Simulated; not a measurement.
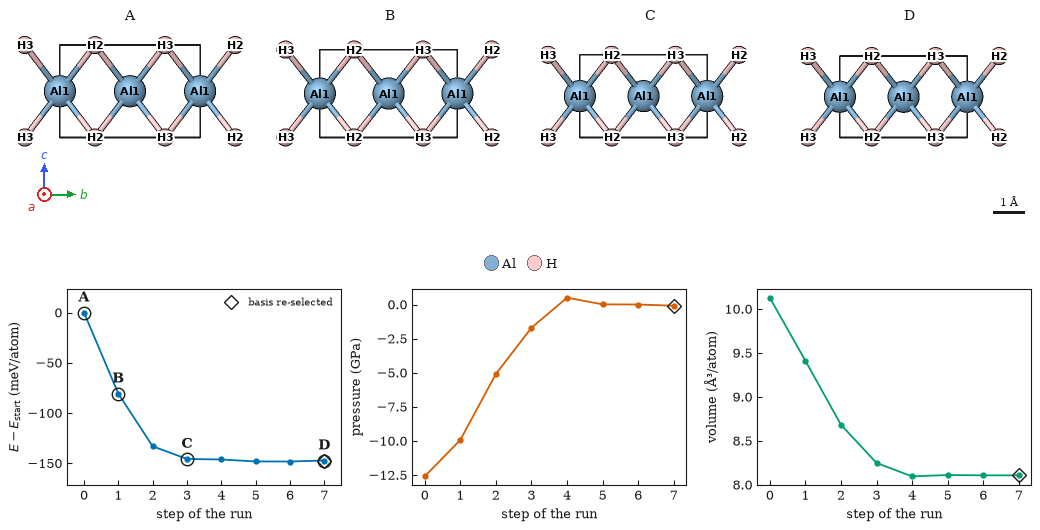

Frames of a relaxation of crystalline AlH$_{2}$ (a generated structure, set up in Cmmm) (coarse preliminary run), marked on the history of the run. A ball-and-stick model of the conventional cell (2 times the calculation's cell), seen along the a axis. Lengths and directions refer to the drawn axes.

Computed with DFT PBE, scalar-relativistic, plane waves, PAW.

Input
```yaml
crystal:
  lattice:
    - [2.11770872, -2.3327764, 0.0]
    - [2.11770872, 2.3327764, 0.0]
    - [0.0, 0.0, 3.07540528]
  atoms:
    - { symbol: Al, position: [0.0, 0.0, 0.5] }
    - { symbol: H, position: [0.0, 0.5, 0.0] }
    - { symbol: H, position: [0.5, 0.0, 0.0] }
basis:
  ecutwfc: 420
kpoints:
  mp_grid: { grid: [6, 6, 6] }
hamiltonian:
  xc: pbe
scf:
  occupations: { method: gaussian, width: 0.1 }
  lower_state_search: "off"
output:
  forces: true
  stress: true
  eigenvalues: true
relax:
  adjacent_minimum: "off"
  f_tol: 0.04
  max_steps: 70
  cell: { stress_tol: 0.4 }
```

Run as
```bash
dft run input.yaml --threads 1 --pin off --max-ram 2560MiB --backend cpu --events-out ev --progress --plain --runs-dir out
```

What happens along the run?

Answer. The atoms keep their places relative to the cell (all moves are under 0.005 Å). The volume changes by −20.0 %, with a 4.235 → 4.237 Å (0.0 %), b 4.666 → 4.238 Å (−9.2 %), c 3.075 → 2.709 Å (−11.9 %). Among the contacts that change: Al1–H2 2.201 → 2.020 Å. The space group (tolerance 0.01 Å) goes from Cmmm (No. 65) to P4/mmm (No. 123). The energy falls by 147 meV per atom in 6 accepted moves (7 points after the start). All forces vanish by symmetry, so only the cell relaxes. The pressure goes from −12.60 to −0.09 GPa. At 1 point the geometry stayed and the basis and grid were re-selected for the new cell (energy shift of 1.0 meV per atom at most each time). Energy changes below include the shifts from bases selected anew. From step 0 to 1: volume −7.1 %, energy −80.6 meV per atom. From step 1 to 3: volume −12.4 %, energy −65.0 meV per atom. From step 3 to 7: volume −1.7 %, energy −1.6 meV per atom.

| step | E − E(0), meV/atom | pressure, GPa | volume, Å³/atom | note |
| --- | --- | --- | --- | --- |
| 0 | 0.00 | -12.60 | 10.129 |  |
| 1 | -80.64 | -9.93 | 9.412 |  |
| 2 | -133.08 | -5.09 | 8.683 |  |
| 3 | -145.69 | -1.71 | 8.249 |  |
| 4 | -146.22 | 0.50 | 8.096 |  |
| 5 | -148.18 | 0.01 | 8.111 |  |
| 6 | -148.22 | 0.00 | 8.108 |  |
| 7 | -147.24 | -0.09 | 8.108 | same geometry, new basis |

The PBE cell relaxation behind this (3 atoms in its input) took 6 s (wall time) on one thread of Arm Neoverse V2, with a peak memory of 0.27 GiB. The host was shared with other jobs. The program was a development build.
